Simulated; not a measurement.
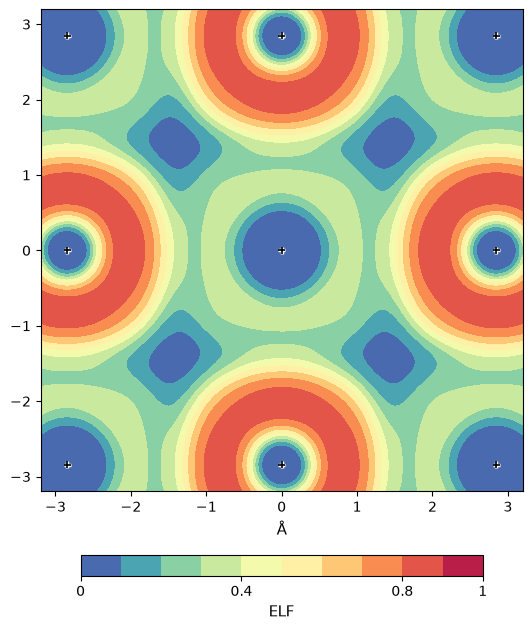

The electron localisation function on a plane through atoms (crosses mark nuclei in the plane).

Theory: DFT, r2SCAN, plane waves, PAW.

Candidates:
A. TiO2, a = 4.60 Å, b = 4.60 Å, c = 3.07 Å, α = 90.00°, β = 90.00°, γ = 90.00°. Space group P4₂/mnm; started from the rutile prototype, which need not be the ambient phase; changed on purpose from its base cell (uniaxial z strain +4.0%); computed pressure about −10 GPa in this cell; computed without spin polarisation.
B. SrO, a = 5.31 Å, b = 5.31 Å, c = 5.31 Å, α = 90.00°, β = 90.00°, γ = 90.00°. Space group Fm-3m; started from the rocksalt prototype, which need not be the ambient phase; changed on purpose from its base cell (hydrostatic strain +3.0%); computed pressure about −7 GPa in this cell.
C. SnS, a = 5.69 Å, b = 5.69 Å, c = 5.69 Å, α = 90.00°, β = 90.00°, γ = 90.00°. Space group Fm-3m; started from the rocksalt prototype, which need not be the ambient phase; changed on purpose from its base cell (hydrostatic strain -2.0%); computed pressure about 4 GPa in this cell.

Q: Which candidate gave the map?

A: Candidate C: SnS on the (001) plane of the conventional cell, which holds Sn and S. Sn–S (2.85 Å): the ELF peaks at about 0.85 in the valence shell of S, 0.8 Å from its nucleus, and drops to about 0.30 between the two atoms.

Timing: 3 timed runs behind this (r2SCAN single point; inputs of 2 to 6 atoms) took 1.3 to 6.2 s of wall time each, on 2 threads of AMD EPYC 7R13 (Zen 3). Launch command of the longest: `dft run input.yaml --threads 2 --pin off --max-ram 29491MiB --backend cpu --events-out ev --progress --plain --runs-dir out`. The hosts were shared with other jobs. The program was a development build.
